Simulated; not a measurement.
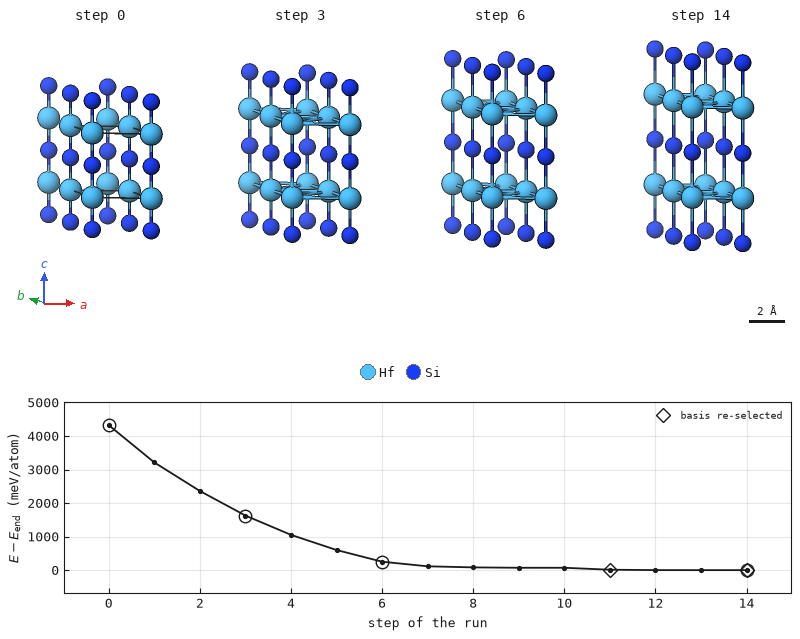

Frames of a relaxation of crystalline HfSi (a generated structure, set up in P6/mmm) (coarse preliminary run), marked on the history of the run. Style: ball-and-stick. Shown: the cell of the calculation, repeated 1 × 2 × 1 with one cell outlined, slightly off an axis.

All numbers below come from DFT PBE, scalar-relativistic, plane waves, PAW. (plane-wave cutoff 420 eV; k-point mesh 6 × 6 × 4; occupations gaussian; smearing width 0.1 eV; no spin polarisation; cell and atoms relaxed; force threshold 0.04 eV/Å; at most 70 steps)

Q: Describe the path.

A: After 12 accepted moves (14 points after the start) the energy has fallen by 4322 meV per atom. All forces vanish by symmetry, so only the cell relaxes. Pressure: 63.88 GPa at the start and −0.10 GPa at the end. At 2 points the geometry stayed and the basis and grid were re-selected for the new cell (energy shift of 58.0 meV per atom at most each time). The atoms keep their places relative to the cell (all moves are under 0.005 Å). The drawn cell changes as follows: a = b 3.503 → 2.997 Å (−14.5 %), c 3.816 → 5.355 Å (+40.3 %); the volume changes by +2.7 %. Among the contacts that change: Hf–Si 1.908 → 2.678 Å, Si–Si 3.503 → 2.997 Å, Hf–Hf 3.503 → 2.997 Å. The space group stays P6/mmm (No. 191). From step 0 to 3: volume +9.8 %, energy −2695 meV per atom. From step 3 to 6: volume −2.7 %, energy −1376 meV per atom. From step 6 to 14: volume −3.9 %, energy −251 meV per atom.

Limits of the set-up: the k-point mesh is coarse for a cell with partly filled bands.

Timing: a run of the PBE cell relaxation behind this (2 atoms in its input) took 22 s (wall time) on one thread of Arm Neoverse V1, with a peak memory of 0.31 GiB. The command was `dft run input.yaml --threads 1 --pin off --max-ram 2560MiB --backend cpu --events-out ev --progress --plain --runs-dir out`. The host was shared with other jobs. The program was a development build.
